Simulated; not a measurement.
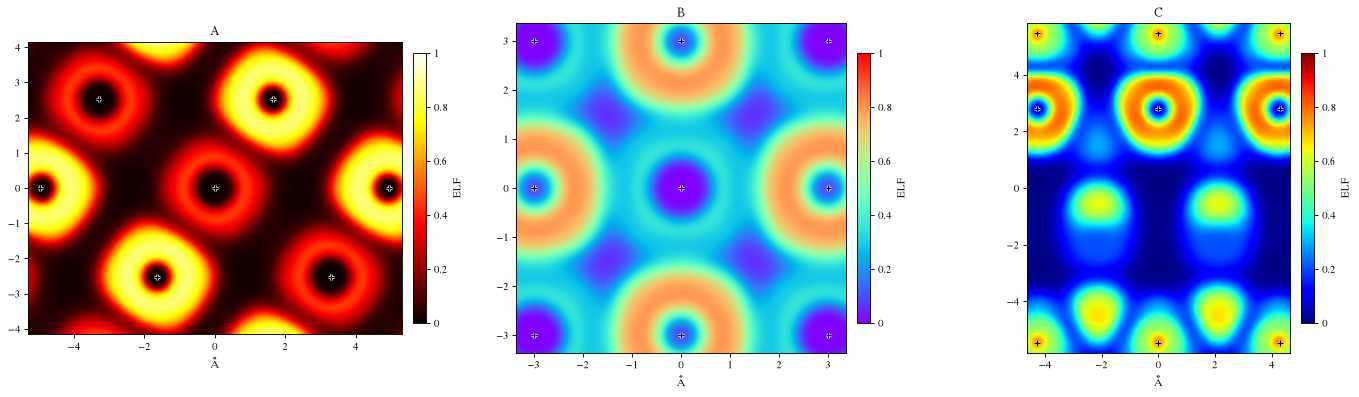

The ELF of 3 systems, each on a plane through atoms (crosses mark nuclei in the plane).

Method: DFT, HSE06, plane waves, PAW.

System 1: SnSe, the (001) plane of the conventional cell. Space group Fm-3m; started from the rocksalt prototype, which need not be the ambient phase.

System 2: HgSe, the (100) plane of the conventional cell. Space group R3m; started from the zincblende prototype, which need not be the ambient phase; changed on purpose from its base cell (epitaxial 111 strain -2.0%).

```
Hg Se
1.0
     0.00000   -3.03081    3.03081
    -3.03081    3.03081    0.00000
    -6.30140   -6.30140   -6.30140
Hg Se
3 3
Direct
  0.00000 0.00000 0.99664
  0.33333 0.66667 0.66331
  0.66667 0.33333 0.32998
  0.00000 0.00000 0.75336
  0.33333 0.66667 0.42002
  0.66667 0.33333 0.08669
```

System 3: PbS, the (110) plane of the conventional cell. Space group R-3m; started from the rocksalt prototype, which need not be the ambient phase; changed on purpose from its base cell (epitaxial 111 strain +4.0%); computed pressure about −2 GPa in this cell.

```xyz
6
Lattice="3.1067 0.0000 -3.1067 -3.1067 3.1067 0.0000 5.7205 5.7205 5.7205" Properties=species:S:1:pos:R:3 pbc="T T T"
Pb    0.0000    0.0000    0.0000
Pb    2.9424    2.9424   -0.1643
Pb    2.7781    5.8848    2.7781
S    -0.0822    3.0246   -0.0821
S     2.8602    2.8602    2.8602
S     5.8026    5.8026    2.6959
```

**Match each panel to its system.**

Panel A is system 3, PbS: the plane holds Pb and S. Pb–S (3.03 Å): the ELF peaks at about 0.85 in the valence shell of S, 0.8 Å from its nucleus, and drops to about 0.20 between the two atoms. Panel B is system 1, SnSe: the plane holds Sn and Se. Sn–Se (3.00 Å): the ELF is about 0.40 at the midpoint and 0.30 at its lowest between the atoms. Panel C is system 2, HgSe: the plane holds Hg and Se. Hg–Se (2.66 Å): the ELF is about 0.35 at the midpoint and 0.20 at its lowest between the atoms.

Run times: 3 timed runs behind this (HSE06 single point; inputs of 2 atoms) took 38 s to 1.9 min of wall time each, on one NVIDIA H100 GPU, with 2 threads of AMD EPYC 7R13 (Zen 3). The hosts were shared, so the times are rough. The program was a development build.
